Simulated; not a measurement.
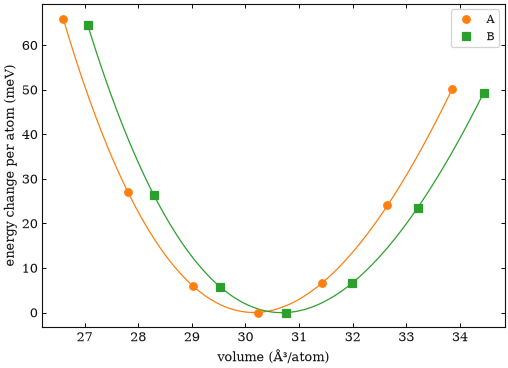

The figure compares two calculations of the energy against volume, each curve from its own zero. The first is for Lu, space group Im-3m (No. 229).

The cell holds 1 atom.

Computed with an electronic-structure code: plane-wave DFT, scalar-relativistic PAW made under PBE with cores redone for the functional, no dispersion; the given relaxed cell is scaled uniformly, energy at zero smearing counts from the unscaled cell, pressure at the given Fermi-Dirac smearing is positive in compression. Level: revPBE, no spin polarisation.

wave cutoff 420 eV; smearing width 0.1 eV; k mesh 13×13×13.

In the second, the level changes from revPBE to BLYP, each curve being scaled from that level's own relaxed cell.

Question: Which of A and B is the second calculation, and what did the change do?

Answer: A. The equilibrium volume falls from 30.68 to 30.16 Å³/atom (−1.7 %) and the bulk modulus rises from 40.5 to 42.0 GPa (+3.7 %).

V0 and the bulk modulus come from third-order Birch–Murnaghan fits.

Wall time of the runs: BLYP equation of state (7 runs), 1.3 to 1.5 s each on 2 threads of Arm Neoverse V2; revPBE equation of state (7 runs), 1.6 to 2.3 s each on 2 threads of Arm Neoverse V1. The times give a sense of scale, and aren't a controlled comparison. The hosts were shared, and the program was a development build.
